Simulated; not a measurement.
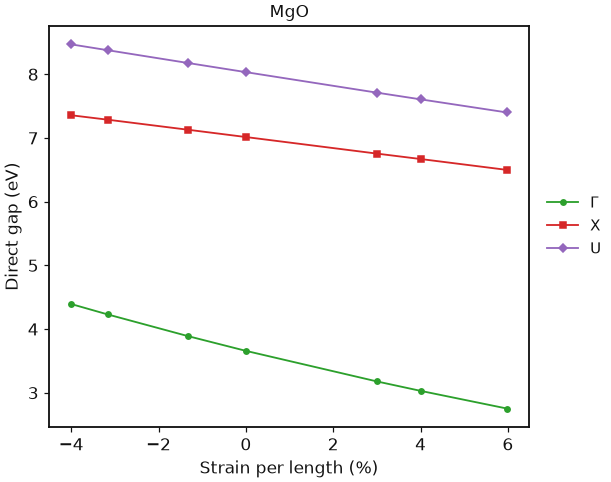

Direct gap at each named k point. The names follow the standardised cell of this lattice; in reduced coordinates of the cell that was run, X is (−0.5, −0.5, 0) and U is (−0.375, −0.375, 0.25).

System: zincblende MgO, space group F-43m (No. 216), 2 atoms in the primitive cell, relaxed with r2SCAN; unstrained, cubic a = 4.564 Å. All lengths are scaled by the strain listed; symmetry fixes the atoms. Points keep the names and reduced coordinates of the unstrained primitive cell. Method: PBE, built-in PAW set, no spin polarisation, no spin-orbit coupling, 10×10×10 k mesh, 420 eV cutoff, Fermi-Dirac smearing of 0.02 eV.

How does each gap move from −4 % to +5.98 %?

Γ falls by 1.64 eV, X falls by 0.86 eV and U falls by 1.07 eV.

How fast do these gaps move with strain?

Straight lines through the points have slopes of −165 at Γ, −86 at X and −107 at U (meV for each 1 % of strain). The points bend away from straight lines by up to 0.04 eV, so these are means over the range.

The values:
| strain | Γ (eV) | X (eV) | U (eV) |
| --- | --- | --- | --- |
| −4 % | 4.39 | 7.36 | 8.47 |
| −3.16 % | 4.23 | 7.29 | 8.38 |
| −1.33 % | 3.89 | 7.13 | 8.18 |
| 0 % | 3.66 | 7.01 | 8.03 |
| +3 % | 3.18 | 6.75 | 7.71 |
| +4 % | 3.03 | 6.67 | 7.61 |
| +5.98 % | 2.75 | 6.50 | 7.40 |

LDA, GGA and most meta-GGA functionals understate gaps. The usual form of MgO is rocksalt.

Cost: 7 timed runs behind this (PBE single point; inputs of 2 atoms) took 0.72 to 1.9 s of wall time each (median 1.3 s), on 2 to 4 threads (processor not recorded). The program was a development build.
